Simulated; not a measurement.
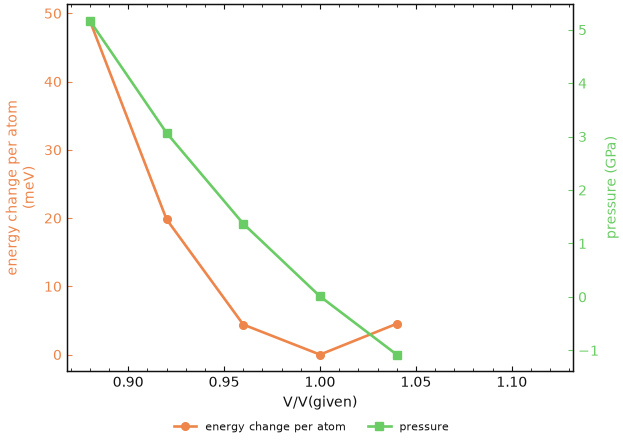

Plotted: energy change per atom and pressure against V/V(given) for Al, space group Fd-3m (No. 227).

The given structure:
```
Al
1.0
     0.00000    3.07914    3.07914
     3.07914    0.00000    3.07914
     3.07914    3.07914    0.00000
Al
2
Direct
  0.12500 0.12500 0.12500
  0.87500 0.87500 0.87500
```

Computed with an electronic-structure code: plane-wave DFT, scalar-relativistic PAW made under PBE with cores redone for the functional, no dispersion; the given relaxed cell is scaled uniformly, energy at zero smearing counts from the unscaled cell, pressure at the given Fermi-Dirac smearing is positive in compression. Level: BLYP, no spin polarisation.

| setting | value |
| --- | --- |
| wave cutoff | 420 eV |
| smearing width | 0.1 eV |
| k mesh | 10×10×10 |

V(given) is 29.19 Å³/atom.

The points at V/V(given) 1.08 and 1.12 are left out of the plot. What values does the calculation give there?

```json
{"V/V(given)": "1.08", "energy change per atom (meV)": "16.21", "pressure (GPa)": "-1.96"}
{"V/V(given)": "1.12", "energy change per atom (meV)": "33.64", "pressure (GPa)": "-2.66"}
```

Timing: 7 timed runs behind this (BLYP equation of state; inputs of 2 atoms) took 0.62 to 1 s of wall time each (median 0.73 s), on 2 threads (processor not recorded). The program was a development build.
